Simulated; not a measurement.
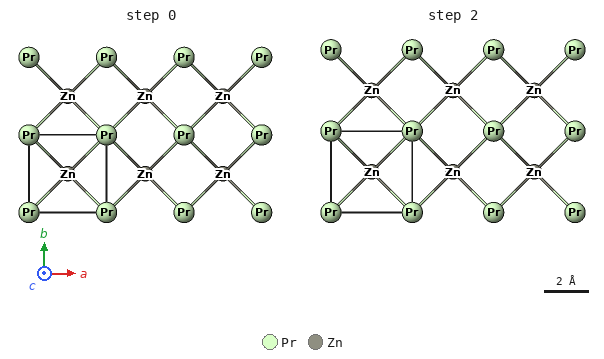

The structure of crystalline PrZn (a generated structure, set up in Pm-3m) (coarse preliminary run) before (left) and after (right) a relaxation, at one scale.

The picture is a ball-and-stick view of the cell of the calculation, repeated 3 × 2 × 1 with one cell outlined, seen along the c axis.

These are results of DFT PBE, scalar-relativistic, plane waves, PAW; 4f electrons in the core of a trivalent norm-conserving potential, not measurements.

Input
```yaml
crystal:
  lattice:
    - [3.53539395, 0.0, 0.0]
    - [0.0, 3.53539395, 0.0]
    - [0.0, 0.0, 3.53539395]
  atoms:
    - { symbol: Pr, position: [0.0, 0.0, 0.0] }
    - { symbol: Zn, position: [0.5, 0.5, 0.5] }
basis:
  ecutwfc: 660
kpoints:
  mp_grid: { grid: [6, 6, 6] }
hamiltonian:
  xc: pbe
  pseudopotentials:
    kind: paw
    paw: { Pr: "pseudopotentials/pbe/nc/lanthanide_3plus/Pr.nc.paw" }
scf:
  occupations: { method: gaussian, width: 0.1 }
  lower_state_search: "off"
output:
  forces: true
  stress: true
  eigenvalues: true
relax:
  adjacent_minimum: "off"
  f_tol: 0.04
  max_steps: 70
  cell: { stress_tol: 0.4 }
```

Run as
```bash
dft run input.yaml --threads 1 --pin off --max-ram 2560MiB --backend cpu --events-out ev --progress --plain --runs-dir out
```

Summarise the run.

Answer. The energy falls by 94.7 meV per atom in 1 accepted move (2 points after the start). All forces vanish by symmetry, so only the cell relaxes. Pressure: 10.06 GPa at the start and 0.03 GPa at the end. At 1 point the geometry stayed and the basis and grid were re-selected for the new cell (energy shift of 0.1 meV per atom at most each time). No atom moves by more than 0.005 Å relative to the cell. Cell: a = b = c 3.535 → 3.708 Å (+4.9 %). Volume +15.3 %. Among the contacts that change: Pr1–Pr1 3.535 → 3.708 Å, Pr1–Zn2 3.062 → 3.211 Å. The space group stays Pm-3m (No. 221). Cost: 4.9 s on 1 thread of Arm Neoverse V2, with other jobs on the host, peak memory 0.33 GiB.
